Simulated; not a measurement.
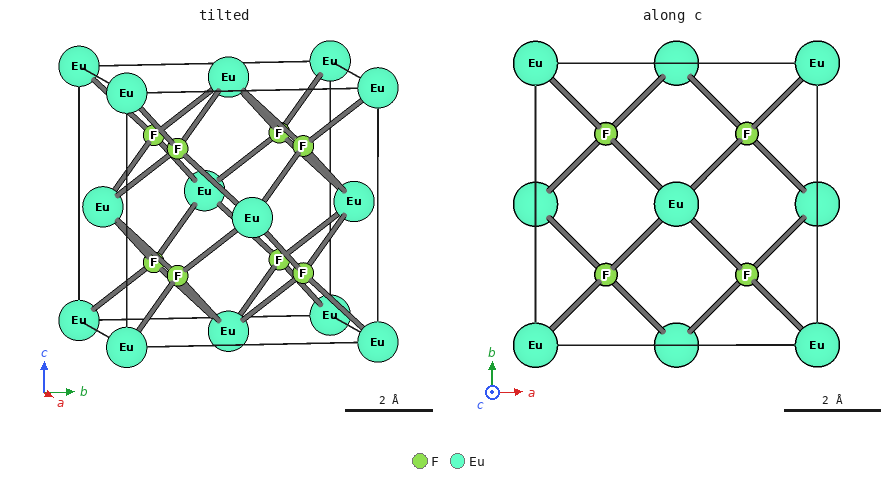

Figure: ball-and-stick view slightly off an axis and along the c axis. The drawn cell (a repeat of the simulation cell) is outlined; an atom on or near a face, edge or corner is repeated at each equivalent position.

EuF2, a = 5.907 Å, b = 5.907 Å, c = 5.907 Å, α = 89.94°, β = 89.94°, γ = 89.94°. Within 0.01 Å the space group is Fm-3m (No. 225), face-centred cubic: fluorite (CaF₂ type). The cell started as a structure type filled with these elements by a generator (whether the compound takes this form wasn't checked). Earlier steps of the study, as a rule a relaxation of our own, may have changed the cell and positions, so they can lie some per cent off the listed ones. A calculation with the program used it as input.

This one geometry was computed with an electronic-structure code (DFT, plane waves, PAW) at four levels of theory: PBE+U (U_eff = 7.00 eV on Eu f), PBE+U (U_eff = 5.00 eV on Eu f), PBE+U with spin-orbit coupling (U_eff = 6.00 eV on Eu f) and HSE06.

Question: Which level gives the highest pressure at this volume, and what does that say about its equilibrium volume?

Answer: Highest: PBE+U (U_eff = 7.00 eV on Eu f) (0.1 GPa), PBE+U (U_eff = 5.00 eV on Eu f) (-0.1 GPa) and PBE+U with spin-orbit coupling (U_eff = 6.00 eV on Eu f) (0.0 GPa), which points to the largest equilibrium volume. Lowest, with the smallest volume: HSE06 (-1.6 GPa). Levels within 0.5 GPa of each other can't be told apart.

Question: How does the band gap change with the level of theory?

Answer: PBE+U (U_eff = 5.00 eV on Eu f): a gap of 2.07 eV on the k-mesh; PBE+U with spin-orbit coupling (U_eff = 6.00 eV on Eu f): a gap of 2.33 eV on the k-mesh; HSE06: a gap of 2.45 eV on the k-mesh; PBE+U (U_eff = 7.00 eV on Eu f): a gap of 3.01 eV on the k-mesh.

Question: Collect the results in a table.

Answer:
| level | cutoff (eV) | k-mesh of the run's cell | gap (eV) | pressure (GPa) | absolute moment (μB/atom) |
| --- | --- | --- | --- | --- | --- |
| PBE+U (U_eff = 7.00 eV on Eu f) | 420 | 8×8×8 | 3.01 | 0.1 | 2.35 |
| PBE+U (U_eff = 5.00 eV on Eu f) | 420 | 8×8×8 | 2.07 | -0.1 | 2.35 |
| PBE+U with spin-orbit coupling (U_eff = 6.00 eV on Eu f) | 420 | 8×8×8 | 2.33 | 0.0 | 2.34 |
| HSE06 | 420 | 6×6×6 | 2.45 | -1.6 | 2.35 |

Gaps are taken on the k-mesh, the band path or extra points of each run.

Cost: 4 timed runs behind this (inputs of 3 atoms) needed 5.6 s to 1.9 min of wall time each, on 2 threads of Arm Neoverse V1. Of these: PBE+U single point (2 runs), 5.6 to 6.2 s each; HSE06 single point, 1.9 min. Launch command: `dft run input.yaml --threads 2 --pin off --max-ram 2662MiB --backend cpu --events-out ev --progress --plain --runs-dir out`. Each time covers all that its run computed. The hosts were shared with other jobs. The program was a development build.
